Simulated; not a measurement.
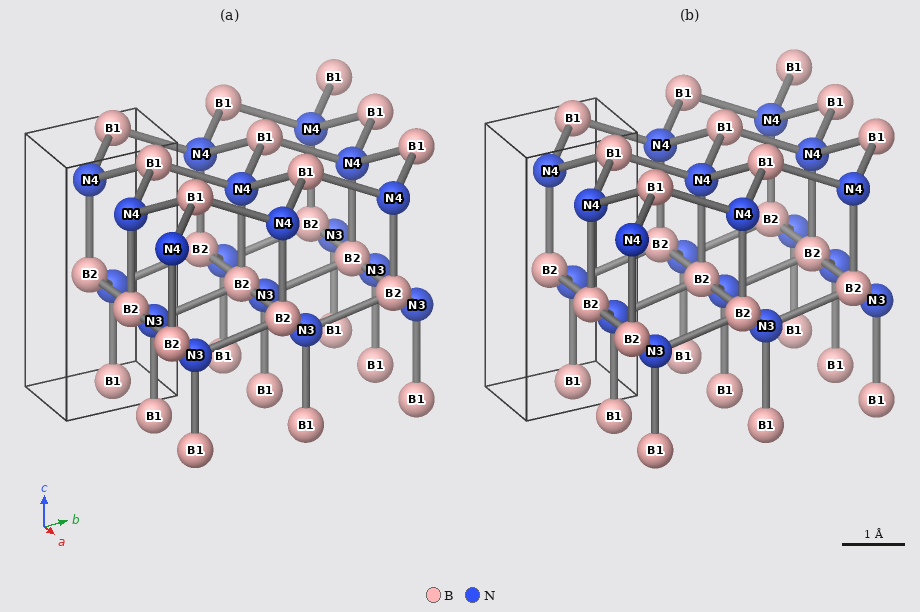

Left: crystalline BN (built on the wurtzite type) at its r2SCAN-relaxed geometry. Right: the same structure after one change, at the same scale. Style: ball-and-stick. Shown: the cell of the calculation, repeated 3 × 3 × 1 with one cell outlined, slightly off an axis.

Theory: DFT, PBE, plane waves, PAW. (plane-wave cutoff 420 eV; k-point mesh 12 × 12 × 6; occupations fermi dirac; smearing width 0.02 eV; no spin polarisation)

What distinguishes the right structure from the left one?

The cell is strained by +4.0 % along c and none across it (volume +4.0 %). The atoms were relaxed with r2SCAN under that strain, and this is a single point on that geometry.

How do the computed properties respond?

Some distances before and after: B–N 1.576 → 1.650 Å. The space group stays P6_3mc (No. 186). It costs 21.0 meV per atom. Pressure: 4.7 GPa before, −8.5 GPa after. The principal stresses (compression positive) are −30.6 GPa along c and 2.5 GPa across it. The largest forces, 0.058 eV/Å, act on B1, B2, N3 and N4; on N3 it points along −c. The band gap: 5.21 eV before, 5.29 eV after.

Timing: of two timed runs behind this (PBE single point; inputs of 4 atoms), the shorter needed 4.2 s of wall time and the longer 4.5 s, on 4 threads of Intel Xeon at 2.5 GHz (Skylake/Cascade Lake). The hosts were shared, and the program was a development build.
